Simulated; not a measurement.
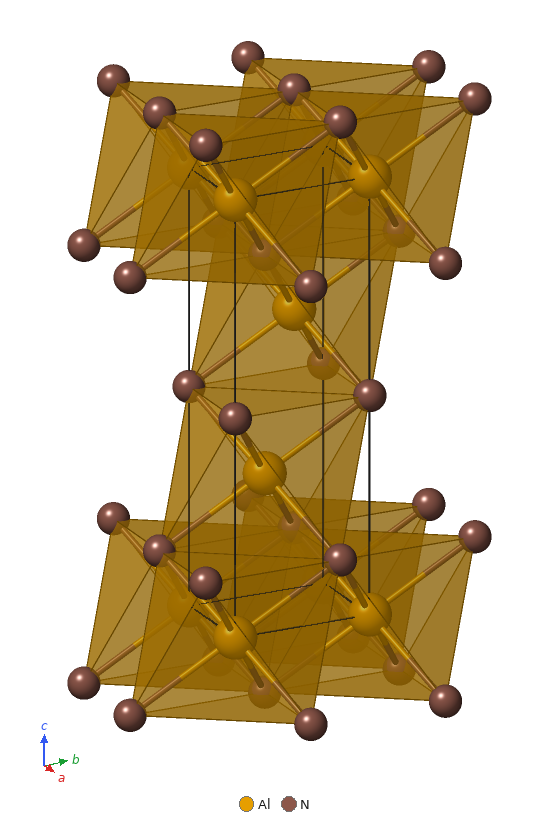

The crystal in a polyhedral representation, seen slightly off an axis. The parallelepiped is the conventional unit cell. Some neighbours outside the box are added.

AlN, space group R-3m (No. 166), a = 2.941 Å, b = 2.941 Å, c = 6.965 Å, α = 90.00°, β = 90.00°, γ = 120.00°. Origin of the cell: a structure type filled with these elements by a generator (whether the compound takes this form wasn't checked). The cell was then strained or its atoms displaced on purpose. It went into a calculation with the program.

This one geometry was computed with an electronic-structure code (DFT, plane waves, PAW) at three levels of theory: r2SCAN, HSE06 and PBE. It was relaxed with r2SCAN and then strained.

### Which level gives the highest pressure at this volume, and what does that say about its equilibrium volume?

Highest: PBE (-7.2 GPa), which points to the largest equilibrium volume. Lowest, with the smallest volume: HSE06 (-15.0 GPa). Levels within 0.5 GPa of each other can't be told apart.

### How does the band gap change with the level of theory?

PBE: a gap of 3.76 eV, indirect; r2SCAN: a gap of 4.56 eV, indirect; HSE06: a gap of 5.11 eV, indirect.

### Collect the results in a table.

| level | cutoff (eV) | k-mesh of the run's cell | gap (eV) | pressure (GPa) |
| --- | --- | --- | --- | --- |
| r2SCAN | 500 | 10×10×10 | 4.56 | -13.5 |
| HSE06 | 420 | 8×8×8 | 5.11 | -15.0 |
| PBE | 420 | 10×10×10 | 3.76 | -7.2 |

Gaps are taken on the k-mesh, the band path or extra points of each run.

Wall time of the runs with 2 atoms in the input: PBE single point, 0.71 s on 2 threads; r2SCAN single point, 1.3 s on 2 threads; HSE06 single point, 17 s on one NVIDIA H100 GPU, with 2 threads. They ran on 2 threads of AMD EPYC 7R13 (Zen 3), plus one NVIDIA H100 GPU for one of the runs. This isn't a like-for-like benchmark. The hosts were shared, so the times are rough. The program was a development build.
